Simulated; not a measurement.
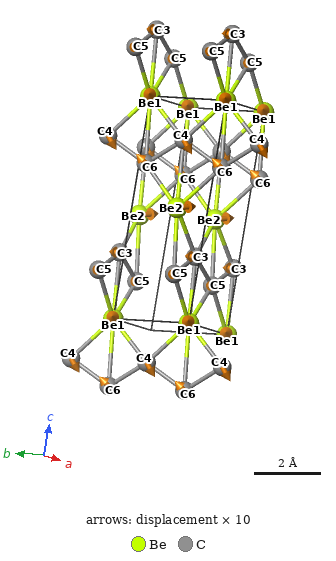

A relaxation of crystalline BeC2 (built on the anatase_141 type) (coarse preliminary run). The starting structure is drawn; orange arrows show the displacements (the part carried along by the change of the cell is left out), 10 times their true length.

A ball-and-stick model of the cell of the calculation, seen from a free direction.

The calculation used DFT PBE, scalar-relativistic, plane waves, PAW. Settings: plane-wave cutoff 420 eV; k-point mesh 10 × 10 × 10; occupations gaussian; smearing width 0.1 eV; no spin polarisation; cell and atoms relaxed; force threshold 0.015 eV/Å; at most 120 steps.

Q: Atoms of which element are displaced furthest, and by how much?

A: Beryllium: up to 0.085 Å, against 0.051 Å for carbon.

Q: What did the optimiser do to the structure, and how much energy did it gain?

A: The energy falls by 30.8 meV per atom in 8 accepted moves (11 points after the start). Largest force component: 1.7 eV/Å at the start, 0.0076 eV/Å at the end. The pressure goes from −1.80 to 0.03 GPa. The line search rejected the trial step at point 5 of the run, counted from 0. The SCF was repeated twice at an unchanged geometry on a basis and grid sized afresh for the cell, which shifted the energy by 0.1 meV per atom at most. Be1 moves most relative to the cell: 0.085 Å along [−2 −1 0]. By element the largest moves are Be 0.085 Å, C 0.051 Å. The drawn cell changes as follows: a 2.561 → 2.544 Å (−0.7 %), b 2.581 → 2.544 Å (−1.5 %), c 6.979 → 6.992 Å (+0.2 %), α 100.4° → 100.1°, β 103.3° → 100.2°, γ 90.2° → 91.6°; the volume changes by −0.8 %. Among the contacts that change: Be1–C5 1.952 → 1.843 Å, Be1–C5 (another image) 1.735 → 1.843 Å, C4–C6 1.548 → 1.459 Å, Be2–C3 1.918 → 1.843 Å. Among the angles between lasting bonds that change: C4–Be1–C5 116.1° → 122.5°, C3–Be1–C6 174.6° → 179.9°, Be1–C3–C5 65.9° → 60.7°. The space group (tolerance 0.01 Å) goes from P1 (No. 1) to Fddd (No. 70). Cost: 5.7 min on 1 thread of Intel(R) Xeon(R) 6975P-C (Granite Rapids) (shared host), peak memory 0.7 GiB.
